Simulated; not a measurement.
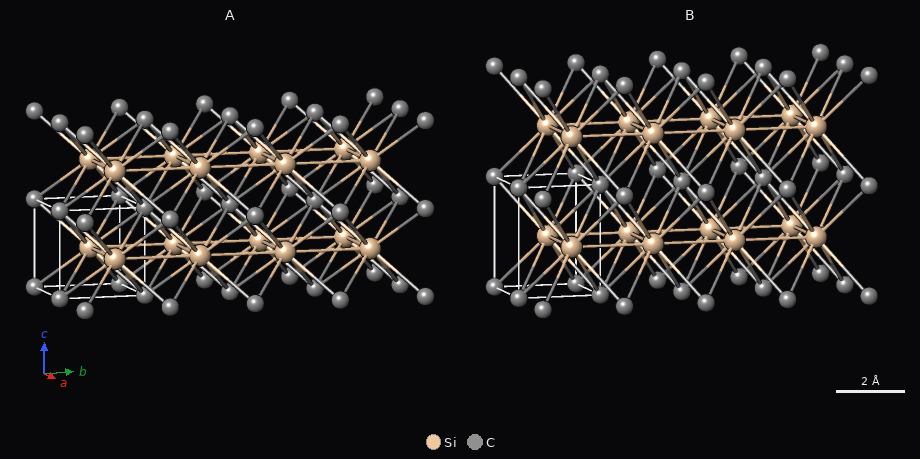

Two geometries of crystalline SiC (built on the CuAu (L1_0)_123 type) (coarse preliminary run), drawn at one scale. One is the start of a relaxation, the other its converged end. Style: ball-and-stick. Shown: the cell of the calculation, repeated 2 × 4 × 2 with one cell outlined, slightly off an axis.

Method: DFT PBE, scalar-relativistic, plane waves, PAW. Set-up: plane-wave cutoff 420 eV; k-point mesh 6 × 6 × 6; occupations gaussian; smearing width 0.1 eV; no spin polarisation; cell and atoms relaxed; force threshold 0.04 eV/Å; at most 70 steps.

Question: Which of the two is the end point?

Answer: Structure A is the relaxed one. Case: CuAu (L1_0) type (P4/mmm, No. 123). No atom moves by more than 0.005 Å relative to the cell. Cell: a = b 2.526 → 2.636 Å (+4.4 %), c 3.311 → 2.638 Å (−20.3 %). Volume −13.2 %. Among the contacts that change: Si–Si 3.311 → 2.638 Å, C–Si 2.435 → 2.284 Å, Si–Si 2.526 → 2.636 Å. The space group (tolerance 0.01 Å) goes from P4/mmm (No. 123) to Pm-3m (No. 221). The energy falls by 337 meV per atom in 8 accepted moves (10 points after the start). All forces vanish by symmetry, so only the cell relaxes. Pressure: −6.77 GPa at the start and 0.09 GPa at the end. The line search rejected the trial step at point 5 of the run, counted from 0. The SCF was repeated once at an unchanged geometry on a basis and grid sized afresh for the cell, which shifted the energy by 0.3 meV per atom at most. Cost: 14 s on 1 thread of AMD EPYC 7R43 64-Core Processor (Zen 3) (shared host), peak memory 0.32 GiB.

Limits of the set-up: the k-point mesh may be coarse for a cell with partly filled bands.
